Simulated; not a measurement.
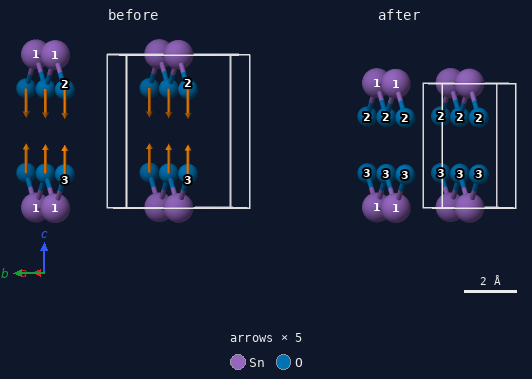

The structure of a crystal of SnO2 (a generated structure, set up in Pmmm) before (left) and after (right) a relaxation, at one scale. The orange arrows give the displacements (the part carried along by the change of the cell is left out), 5 times their true length.

The picture is a ball-and-stick view of the cell of the calculation, repeated 2 × 2 × 1 with one cell outlined, seen from a free direction.

The run lets cell and atoms move.

The calculation used Kohn-Sham DFT of a periodic cell, PBE, built-in PAW.

The input:
```yaml
crystal:
  lattice:
    - [3.02327, 0.0, 0.0]
    - [0.0, 4.96468, 0.0]
    - [0.0, 0.0, 5.97696]
  atoms:
    - { symbol: Sn, position: [0.5, 0.5, 0.0] }
    - { symbol: O, position: [0.0, 0.5, 0.77572] }
    - { symbol: O, position: [0.0, 0.5, 0.22428] }
hamiltonian:
  xc: pbe
  pseudopotentials: { kind: paw }
kpoints:
  mp_grid: { grid: [9, 6, 5] }
scf:
  occupations: { method: fermi_dirac, width: 0.05 }
output:
  forces: true
  stress: true
  eigenvalues: true
relax:
  f_tol: 0.01
  max_steps: 40
  cell: { stress_tol: 0.05, p_target: 20.0 }
```

Run as
```bash
dft run input.yaml --threads 2 --pin off --max-ram 5632MiB --backend cpu --events-out ev --progress --plain --runs-dir out
```

**What changed between the two?**

The largest moves relative to the cell, 0.23 Å, are those of O2 and O3. O2 goes along −c. Sn stays in place. The volume changes by −52.4 %, with a 3.023 → 2.970 Å (−1.8 %), b 4.965 → 2.966 Å (−40.3 %), c 5.977 → 4.851 Å (−18.8 %). Some distances before and after: Sn1–Sn1 3.023 → 2.970 Å, Sn1–O2 2.020 → 1.986 Å. The space group stays Pmmm (No. 47). The energy rises by 414 meV per atom in 13 accepted moves (16 points after the start). With the target pressure of 20 GPa, the enthalpy E + pV changes by −1540 meV per atom. The largest force component goes from 0.00054 to 0.00029 eV/Å. Pressure: 0.47 GPa at the start and 19.97 GPa at the end. The line search rejected the trial step at point 10 of the run, counted from 0. The SCF was repeated twice at an unchanged geometry on a basis and grid sized afresh for the cell, which shifted the energy by 5.5 meV per atom at most.

Time and hardware: the PBE cell relaxation behind this (3 atoms in its input) took 43 s of wall time on 2 threads of Arm Neoverse V1, with a peak memory of 0.4 GiB. The host was shared, so the time is rough. The program was a development build.
